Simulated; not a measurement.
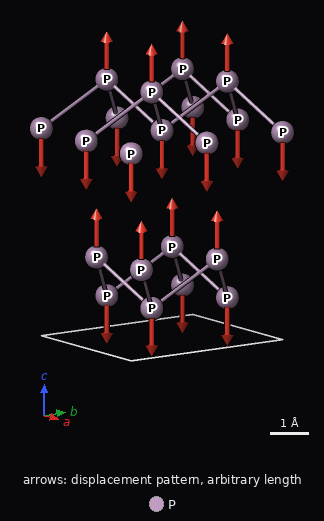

One vibrational mode of a free-standing layer of P (a generated structure) at the zone centre. Displacements are drawn as red arrows; their common scale and sign are arbitrary. A ball-and-stick model of the 2 × 2 repeat of the cell, outlined in the plane, without the vacuum, seen slightly off an axis.

Level of theory: DFT PBE+D3(BJ), scalar-relativistic, plane waves, PAW.

Input file:
```yaml
crystal:
  lattice:
    - [3.2577516521, -2.504e-07, 0.0]
    - [-1.6288756092, 2.8212958152, 0.0]
    - [0.0, 0.0, 34.6790344]
  atoms:
    - { symbol: P, position: [0.6666666667, 0.3333333333, 0.2403471276] }
    - { symbol: P, position: [0.3333333333, 0.6666666667, 0.2045163963] }
    - { symbol: P, position: [0.3333333333, 0.6666666667, 0.3722009301] }
    - { symbol: P, position: [0.0, 0.0, 0.3363701988] }
  periodic: [true, true, false]
basis:
  ecutwfc: 420
kpoints:
  mp_grid: { grid: [9, 9, 1] }
hamiltonian:
  xc: pbe
  dispersion: d3bj
scf:
  occupations: { method: fixed }
output:
  eigenvalues: true
phonons:
  method: dfpt
  eigenvectors: true
  qmesh: [3, 3, 1]
  temperatures: { t_max: 1000, t_step: 100 }
  qpath:
    path:
      - [[0.0, 0.0, 0.0], [0.5, 0.0, 0.0], [0.33333333, 0.33333333, 0.0], [0.0, 0.0, 0.0], [0.0, 0.0, 0.5], [0.5, 0.0, 0.5], [0.33333333, 0.33333333, 0.5], [0.0, 0.0, 0.5]]
      - [[0.5, 0.0, 0.5], [0.5, 0.0, 0.0]]
      - [[0.33333333, 0.33333333, 0.5], [0.33333333, 0.33333333, 0.0]]
    npoints: 8
```

Launched with:
```bash
dft run input.yaml --threads 1 --pin off --max-ram 2048MiB --backend cpu --events-out ev --progress --plain --runs-dir out
```

Frequencies are those without the non-analytic (LO–TO) term.

**Give the symmetry, activity and frequency of this mode.**

This is the A₁g mode at 539 cm⁻¹, the highest optical level, Raman-active by symmetry. All motion is along c of the drawn cell; atoms of one kind move against one another, with no net shift of any sublattice.

Timing: the PBE+D3(BJ) phonon run behind this took 8.7 min of wall time on one thread of Arm Neoverse V1, with a peak memory of 0.95 GiB. The host was shared with other jobs. The program was a development build.
